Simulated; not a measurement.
System: Ru.

Calculation: a formula put on the sites of a structure type, uncorrected energy per atom over the elements' standard states (H N O F Cl as gases), plane-wave PAW DFT, cell and atoms relaxed at 0 K and 0 GPa, spin start parallel or as listed, metals to 4 meV/atom. Level: PBE, no spin polarisation.

| setting | value |
| --- | --- |
| wave cutoff | 420 eV |

The names give the starting types; a cell can relax into another structure.

Predict the energy above the element's standard state of each starting structure type. The cases: black phosphorus type; trigonal selenium type; omega type.

The lowest is omega type, at 0.260 eV/atom; the next, black phosphorus type, is 0.334 eV/atom higher.

```tsv
starting structure type	energy above the element's standard state (eV/atom)	volume per atom (Å³)	final space group number
black phosphorus type	0.594	14.81	64
trigonal selenium type	1.138	15.83	221
omega type	0.260	14.11	191
```

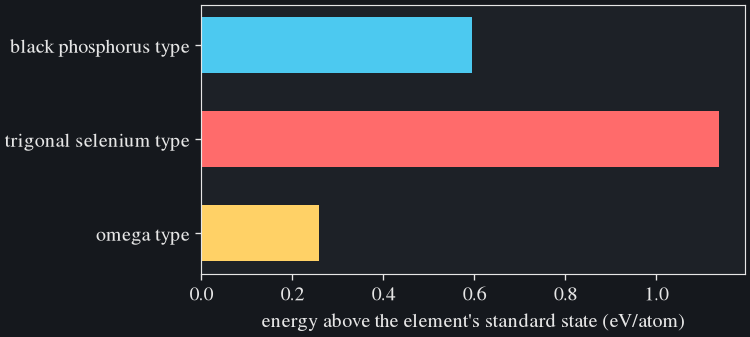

Timing: 3 timed runs behind this (PBE cell relaxation; inputs of 3 to 4 atoms) took 61 s to 4.5 min of wall time each, on one thread (processor not recorded). The program was a development build.
